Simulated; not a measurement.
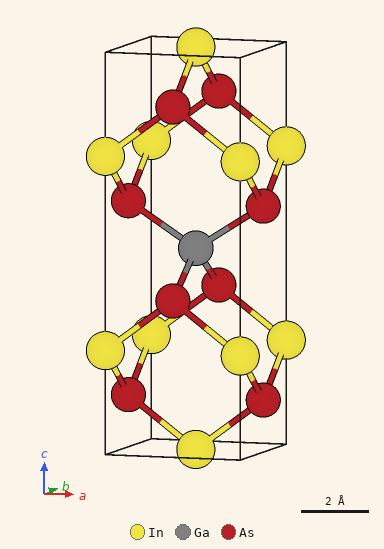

This ball-and-stick model is shown slightly off an axis. Atoms at the boundary of the simulation cell (the box) are drawn once for each face, edge or corner they touch.

Full input:
```yaml
crystal:
  lattice:
    - [4.290359, 0.0, 0.0]
    - [0.0, 4.290359, 0.0]
    - [0.0, 0.0, 12.202217]
  atoms:
    - { symbol: In, position: [0.0, 0.0, 0.74133] }
    - { symbol: In, position: [0.0, 0.0, 0.25867] }
    - { symbol: In, position: [0.5, 0.5, 0.0] }
    - { symbol: Ga, position: [0.5, 0.5, 0.5] }
    - { symbol: As, position: [0.5, 0.0, 0.388686] }
    - { symbol: As, position: [0.0, 0.5, 0.129379] }
    - { symbol: As, position: [0.5, 0.0, 0.870621] }
    - { symbol: As, position: [0.0, 0.5, 0.611314] }
basis:
  ecutwfc: 420
kpoints:
  mp_grid: { grid: [10, 10, 4] }
  band_path:
    path:
      - [[0.0, 0.0, 0.0], [0.0, 0.5, 0.0], [0.5, 0.5, 0.0], [0.0, 0.0, 0.0], [0.0, 0.0, 0.5], [0.0, 0.5, 0.5], [0.5, 0.5, 0.5], [0.0, 0.0, 0.5]]
      - [[0.0, 0.5, 0.0], [0.0, 0.5, 0.5]]
      - [[0.5, 0.5, 0.0], [0.5, 0.5, 0.5]]
    npoints: 14
hamiltonian:
  xc: pbe
scf:
  occupations: { method: gaussian, width: 0.1 }
  n_extra_bands: 20
output:
  forces: true
  stress: true
  eigenvalues: true
  populations: true
  dos: { projected: true, de: 0.02, nscf_kmesh: { grid: [12, 12, 5] } }
  bader: true
  write_density: true
  write_potential: true
  elf: true
  volumetric_format: npy
```
Run as:
```sh
dft run input.yaml --threads 4 --pin off --max-ram 8192MiB --backend cpu --events-out ev --progress --plain --runs-dir out
```

Level of theory and settings: DFT PBE, scalar-relativistic, plane waves, PAW, 420 eV cutoff, a 10×10×4 grid in reciprocal space, Gaussian smearing of 0.1 eV, no spin polarisation.

**Give the Bader charge of each element.**

In +0.73 e; Ga +0.67 e; As -0.74 to -0.69 e.

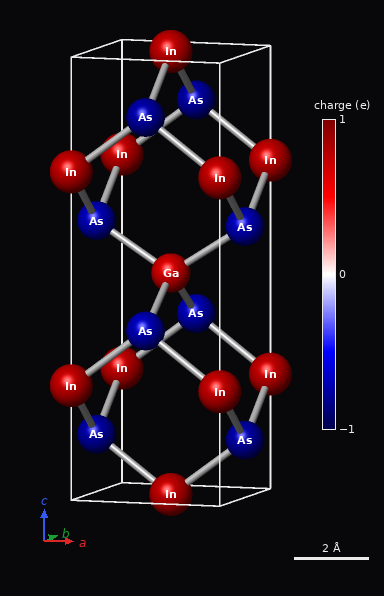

The atoms coloured by those charges.

The cell started as a structure type filled with these elements by a generator (whether the compound takes this form wasn't checked). Earlier steps of the study, as a rule a relaxation of our own, may have changed the cell and positions, so they can lie some per cent off the listed ones. It went into a calculation with the program.

Time and hardware: the PBE single point behind this (8 atoms in its input) took 2.2 min of wall time on 4 threads of Arm Neoverse V2, with a peak memory of 1.7 GiB. The host was shared, so the time is rough. The program was a development build.
